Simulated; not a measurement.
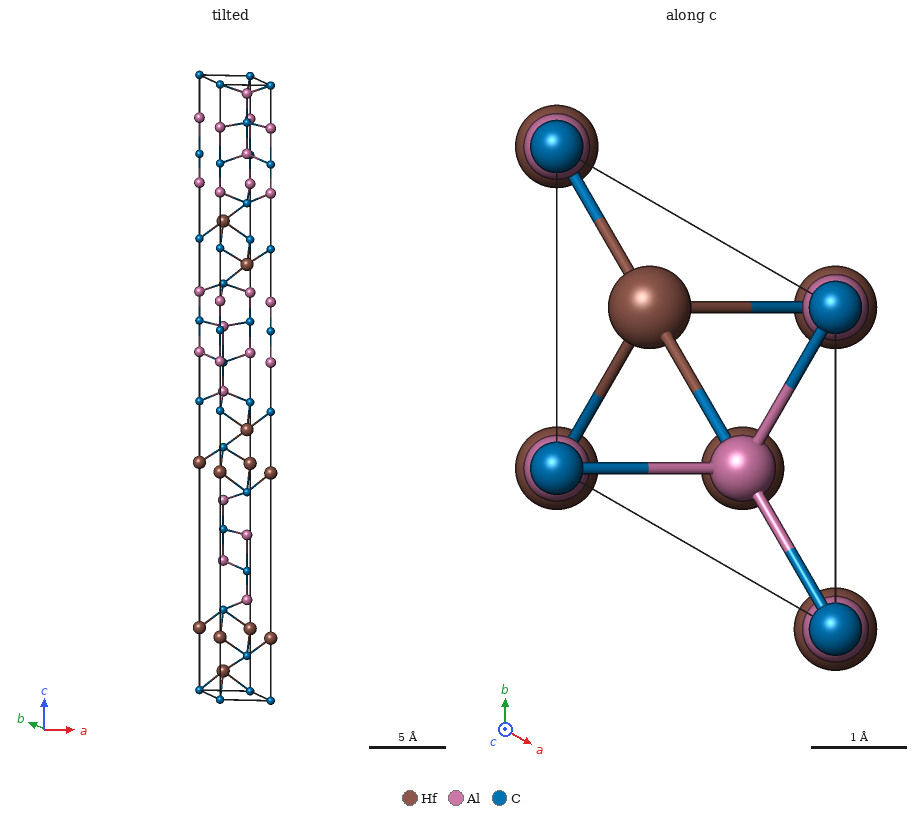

The figure gives a ball-and-stick picture of the atoms, viewed slightly off an axis and along the c axis. The conventional unit cell is drawn as a box. Cell: a = 3.39 Å, b = 3.39 Å, c = 41.76 Å, α = 90.00°, β = 90.00°, γ = 120.00°.

Origin: a generated cell, made by putting these elements into a known structure type (the compound may or may not exist in this form); unrelaxed. A calculation with the program used it as input.

Q: State composition, symmetry and coordination.

A: Composition: Hf2Al4C5. The structure has R3m (No. 160) symmetry and a rhombohedral (trigonal R) lattice. The cell has 33 atoms, namely 6 Hf, 12 Al, 15 C. The coordination shell of Hf holds six C in a distorted octahedral arrangement at about 2.3 to 2.5 Å. About every Al there are four C at about 2.0 to 2.5 Å. Some metal-metal contacts may not be counted. Coordination numbers (contacts within bonding distance): C 5 to 6 (mean 5.6). Some metal-metal contacts may not be counted. The bonds build a three-dimensional framework.

Method used: DFT, PAW plane waves, r2SCAN, spin-orbit. It ran with plane-wave cutoff 500 eV, k-points about 0.31 Å⁻¹ apart, Fermi-Dirac smearing of 0.1 eV, no moments seeded, so the run stays non-magnetic, spinor wavefunctions.

Q: What is the band gap, if any?

A: No gap: in this calculation bands cross the Fermi level.

Q: How are the electrons shared out in a Bader analysis?

A: Hf +2.09 e; Al +2.33 to +2.38 e; C -3.15 to -2.18 e.

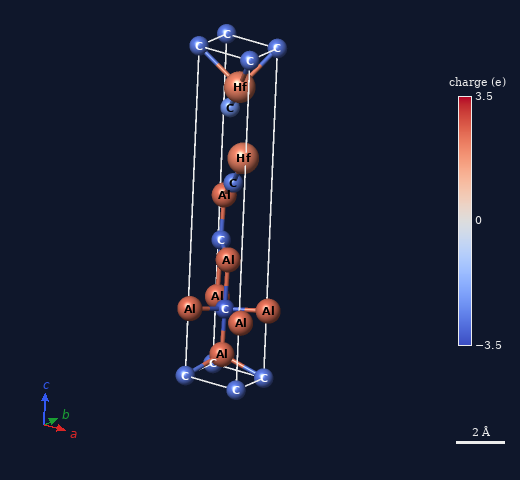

The atoms coloured by those charges. The run's cell of 11 atoms is drawn, so axes and origin can differ from the first picture.

Q: Is this the optimised geometry for these settings?

A: No. The largest force is 1.02 eV/Å, on C. The pressure is -11.3 GPa, so the cell would contract.

Time and hardware: the run behind this (11 atoms in its input) took 6.6 min (wall time) on 4 threads (processor not recorded). The program was a development build.
